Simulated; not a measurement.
**Band-structure calculation of RbH$_{2}$N (part 1 of 2)**

The run: band-structure calculation of RbH$_{2}$N (C2/c, 8 atoms in the cell). Method and program: DFT, r2SCAN+rVV10, plane waves, PAW, no spin polarisation.

The structure was built on a prototype by a generator; it need not be a known phase. The geometry comes from this level: r2scan-rvv10.

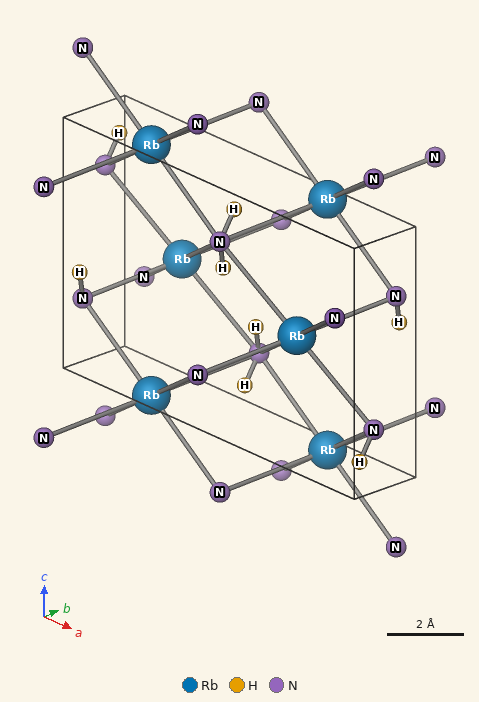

**Figure 1.** The structure as given in the input (ball-and-stick view of the cell 2 times as large as that of the calculation, set on its symmetry axes, seen slightly off an axis; bonded neighbours outside the cell are drawn too).

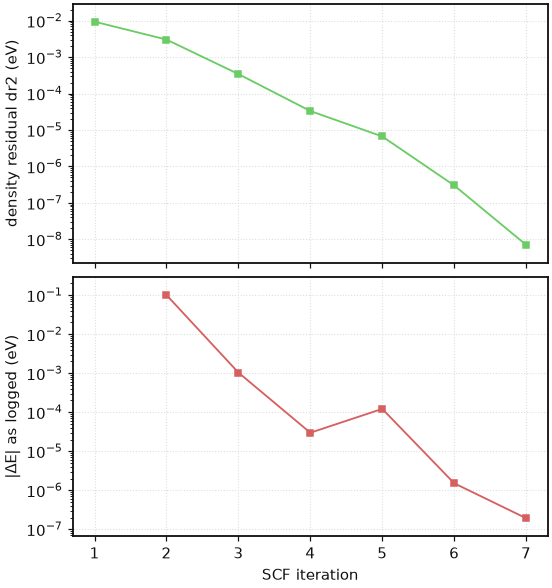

**Figure 2.** Convergence of the self-consistent field: density residual dr2 and size of the energy change against the SCF iteration. The residual falls at every step.

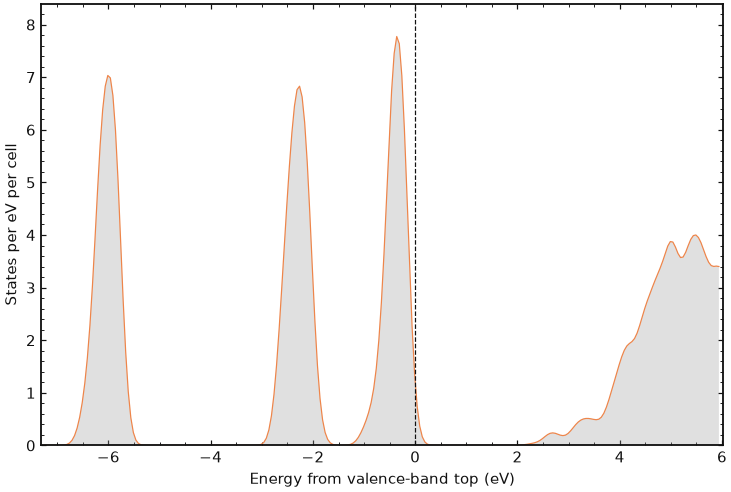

**Figure 3.** Density of states (the curve is built from the levels of the k mesh with Gaussians 0.3 eV wide, which also blur the band edges), with energies from the valence-band top. There is a gap of 2.24 eV on the k-point mesh. Small ripples come from the finite k-point mesh.

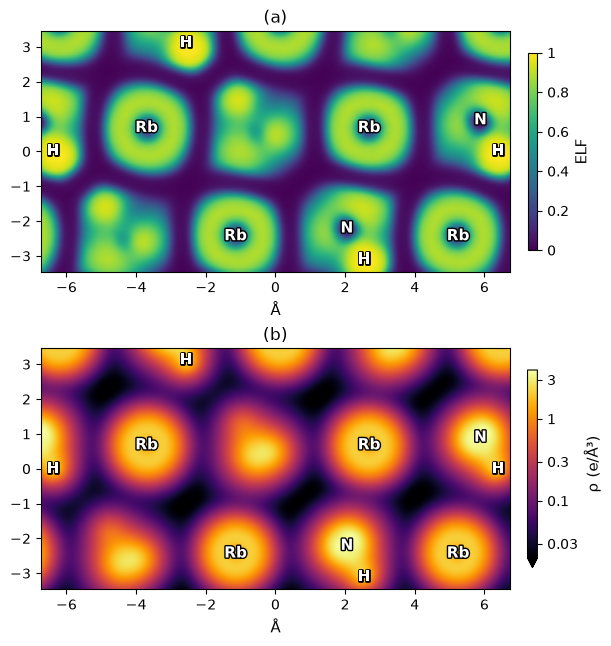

**Figure 4.** (a) ELF; (b) valence electron density on the (111) plane of the conventional cell. N–H (1.02 Å): the density is about 2.7 e/Å³ at the midpoint, with its minimum of 2.2 e/Å³ about 0.7 Å from N; the ELF climbs to about 1 towards the hydrogen, as it does in any bond to H (a covalent bond by its length). Rb–N (3.21 Å): ρ is about 0.08 e/Å³ halfway; the ELF is about 0.05 at the midpoint (ionic bonding with no shared pair). Rb–N (3.39 Å): the density is about 0.07 e/Å³ at the midpoint; the ELF is about 0.05 at the midpoint (a largely ionic contact). Away from the nuclei the density in this plane falls to 0.02 e/Å³ at its lowest. The strong features right at Rb lie inside the PAW spheres (semicore, d or f shells) and say nothing about bonding. The fields are those of the smooth PAW valence density.

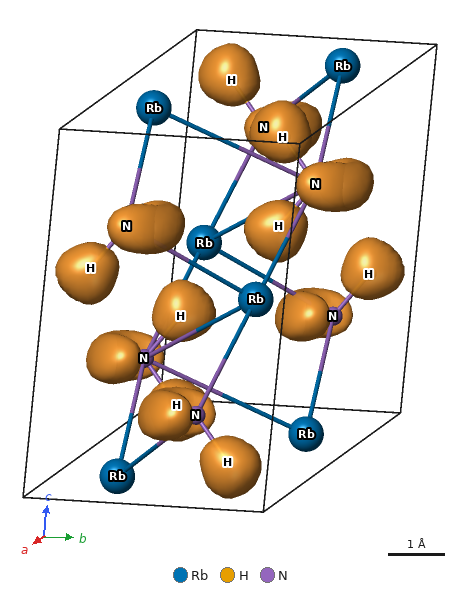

**Figure 5.** Isosurface of the electron localisation function at 0.85 (orange), seen slightly off an axis. Core shells and regions of very low density are left out. Sticks mark near contacts. The outline is the cell set on symmetry axes. Values along the shortest contacts: Rb–N (2.97 Å): the ELF is about 0.05 at the midpoint, as expected for ionic bonding with no shared pair.

These pictures come from the run below.

Input file
```yaml
crystal:
  lattice:
    - [6.5416983739, -2.2389453263, -0.7712456643]
    - [6.5416983739, 2.2389453263, -0.7712456643]
    - [-4.6909168831, 0.0, 4.7601105048]
  atoms:
    - { symbol: Rb, position: [0.0, 0.5, 0.5] }
    - { symbol: Rb, position: [0.5, 0.0, 0.0] }
    - { symbol: H, position: [-0.1569093633, 0.1948173068, 0.6615855387] }
    - { symbol: H, position: [0.8051826932, 1.1569093633, 0.8384144613] }
    - { symbol: H, position: [0.1948173068, -0.1569093633, 0.1615855387] }
    - { symbol: H, position: [1.1569093633, 0.8051826932, 0.3384144613] }
    - { symbol: "N", position: [0.3179837375, 0.6820162625, 0.25] }
    - { symbol: "N", position: [0.6820162625, 0.3179837375, 0.75] }
kpoints:
  mp_grid: { grid: [8, 8, 8] }
  band_path:
    path:
      - [0.0, 0.0, 0.0]
      - [0.323899006, -0.323899006, 0.0]
      - [0.676100994, 0.323899006, 0.0]
      - [0.5, 0.5, 0.0]
      - [0.0, 0.0, 0.5]
      - [0.2102037523, -0.2102037523, 0.5]
      - [-0.2102037523, -0.7897962477, 0.5]
      - [-0.5, -0.5, 0.5]
      - [0.0, -0.5, 0.5]
    npoints: 1
hamiltonian:
  xc: r2scan
  dispersion: rvv10
scf:
  occupations: { method: fermi_dirac, width: 0.03 }
  n_extra_bands: 6
output:
  forces: true
  stress: true
  eigenvalues: true
  write_density: true
  write_potential: true
  elf: true
  volumetric_format: npy
```

Launch command:
```bash
dft run input.yaml --threads 4 --pin off --max-ram 4608MiB --backend cpu --events-out ev --progress --plain --runs-dir out
```

What the program printed
```
basis.fft_grid_basis auto: the FFT boxes are laid along the combinations [[1, -1, 0], [0, 1, 0], [1, 0, 1]] of the cell's own vectors, 4.478, 6.957 and 4.935 Å long. The dense box has 40×60×45 points. Along the cell's own vectors, as sized, it would have 60×60×60, 2.00 times as many. Of the 4 symmetry operations that the crystal satisfies within crystal.symmetry.tolerance (time reversal apart; of a slab, those that keep its plane) the dense box along the cell's own vectors carries 4, and the one as laid loses 2 of those. basis.fft_grid_basis: typed keeps the cell's own vectors: state it where this run's energies or levels are differenced outside the engine with another run's, or held beside a run that keeps those vectors. Those combinations have planes normal to reciprocal vector 3, as the cell's own vectors have. Each planar average written beside output.write_density, output.write_potential has a row for each plane of the box: 45. The volumetric files lie along those combinations, not along the cell's own vectors: a cube or XSF file states them, and fields.json those of NumPy files.
scf.n_extra_bands = 6 over 16 filled bands (N_el = 32.0): the run solves 22 bands
Engine: dft, x86_64-unknown-linux-gnu
Pseudopotentials: kind: paw
Pseudopotential: Rb, paw, valence charge 9, recommended cutoff 500 eV (meta_gga), Rb.paw
Pseudopotential: H, paw, valence charge 1, recommended cutoff 500 eV (meta_gga), H.paw
Pseudopotential: N, paw, valence charge 5, recommended cutoff 500 eV (meta_gga), N.paw
Functional definition: r2SCAN+rVV10
  parameter k0 = 0.174
  parameter k1 = 0.065
  parameter a1 = 4.9479
  exchange = r2scan_x(k0 = k0, k1 = k1, a1 = a1)
  correlation = r2scan_c + rvv10(11.95, 0.0093)
Crystal: 8 atoms, lattice volume = 123.238 Å³
Basis set: ecut = 500 eV, 3121 PW (Γ), FFT grids on a1−a2, a2, a1+a3, exchange–correlation on 160×240×180 points (64 copies of the dense FFT grid, shifted against one another)
Bands: 22, of which v1, the nominal top of the filled ones, is band 16 counted from 1 (15 counted from 0)
Symmetry: 4 space group operations
Space group: C2/c (ITA 15), of the structure as read, at distance tolerance 5.0e-5 Å
k-points: 150 of 512
Non-local potential: Rb, projectors of the file, l = 0: 3, l = 1: 2, l = 2: 2
Non-local potential: H, projectors of the file, l = 0: 2, l = 1: 1
Non-local potential: N, projectors of the file, l = 0: 2, l = 1: 2, l = 2: 1
PAW form: soft (Blöchl's): semilocal exchange-correlation on the pseudo side does not see the compensation charge
rVV10 density: all electrons in the spheres
PAW frozen core: Rb, regenerated for the run's functional (the file was generated under x = pbe(κ = 0.804, μ = 0.2195149727645171), c = pbe(β = 0.06672455060314922))
PAW frozen core: N, regenerated for the run's functional (the file was generated under x = pbe(κ = 0.804, μ = 0.2195149727645171), c = pbe(β = 0.06672455060314922))
PAW one-centre angular grid: Rb, 302 points (default); XC on 160 Gauss nodes
PAW one-centre angular grid: H, 302 points (default); XC on 160 Gauss nodes
PAW one-centre angular grid: N, 302 points (default); XC on 160 Gauss nodes
Initial density: superposition of atomic densities (neutral atoms: chi_scale 0, normalization atom), corrected by the library's trained network
Initial wavefunctions: pseudopotential atomic-orbital guess
Functional: x = r2scan, c = r2scan + rvv10(b = 11.95, C = 0.0093); τ floored in thin density (d = 2e-4 eV/Å³)
SCF iter   1: F=—  HF=-7388.801109 eV  |F-HF|=—  |Δ(HF+E_count)|=         —  Δρ=4.40e-3  dr2=9.38e-3  dr2_τ=2.89e-1  ethr=1.77e-3  ⟨swp⟩=7.8  Hψ=20358  notcnv=0  defer=7
preconditioner: auto → Resta (q_TF=auto, 2.179 Å⁻¹)  ε∞=2.6  [insulator: Δε(μ)=2.226 eV  Ē_g=13.819 eV  σ=0.030 eV  W_gap=1.00  n_scr=24 (ndim 8)  ℏωp=17.7 eV  f_vac=0.054  D(μ)=0.00/eV (n_scr^D=0)  ε∞_Penn≈2.6]
SCF iter   2: F=—  HF=-7388.699940 eV  |F-HF|=—  |Δ(HF+E_count)|=   1.01e-1  Δρ=2.48e-3  dr2=3.03e-3  dr2_τ=4.26e-4  ethr=2.93e-5  ⟨swp⟩=3.0  Hψ=8337  notcnv=0  defer=231
SCF iter   3: F=—  HF=-7388.698904 eV  |F-HF|=—  |Δ(HF+E_count)|=   1.04e-3  Δρ=6.25e-4  dr2=3.43e-4  dr2_τ=8.48e-5  ethr=9.48e-6  ⟨swp⟩=2.2  Hψ=5440  notcnv=0  defer=231
SCF iter   4: F=—  HF=-7388.698934 eV  |F-HF|=—  |Δ(HF+E_count)|=   2.98e-5  Δρ=2.03e-4  dr2=3.32e-5  dr2_τ=2.91e-6  ethr=1.07e-6  ⟨swp⟩=2.0  Hψ=5169  notcnv=0  defer=231
SCF iter   5: F=—  HF=-7388.699056 eV  |F-HF|=—  |Δ(HF+E_count)|=   1.22e-4  Δρ=8.09e-5  dr2=6.66e-6  dr2_τ=9.42e-7  ethr=1.04e-7  ⟨swp⟩=2.0  Hψ=5169  notcnv=0  defer=231
SCF iter   6: F=—  HF=-7388.699057 eV  |F-HF|=—  |Δ(HF+E_count)|=   1.51e-6  Δρ=1.71e-5  dr2=3.01e-7  dr2_τ=1.38e-8  ethr=2.08e-8  ⟨swp⟩=2.0  Hψ=4940  notcnv=0  defer=231
SCF iter   7: F=-7388.699058 eV  HF=-7388.699058 eV  |F-HF|=5.85e-9  |Δ(HF+E_count)|=   1.92e-7  Δρ=2.40e-6  dr2=7.06e-9  dr2_τ=3.44e-10  ethr=3.13e-10  ⟨swp⟩=17.0  Hψ=27620  notcnv=0
SCF 1 converged in 7 iterations: F = -7388.699058 eV  dr2 = 7.06e-9
  greatest PAW one-centre occupation: 0.974 electrons in one spin orbital (limit 2), on the Rb atom at site 0 (counted from 0), in its partial waves of l = 0
NSCF: frozen V_eff on 9 k-points
SCF converged after 7 iterations
Free energy (F): -7388.699058 eV
Harris-Foulkes:  -7388.699058 eV  (|F-HF|=5.85e-9)
Internal energy: -7388.699058 eV  (E = F + TS)
E sigma→0 (E₀):  -7388.699058 eV
Fermi energy:    4.090800 eV
```

Cost: the r2SCAN+rVV10 single point behind this (8 atoms in its input) took 12 s on 4 threads of Intel Xeon 6975P-C (Granite Rapids), with a peak memory of 1.2 GiB. The host was shared with other jobs. The program was a development build.
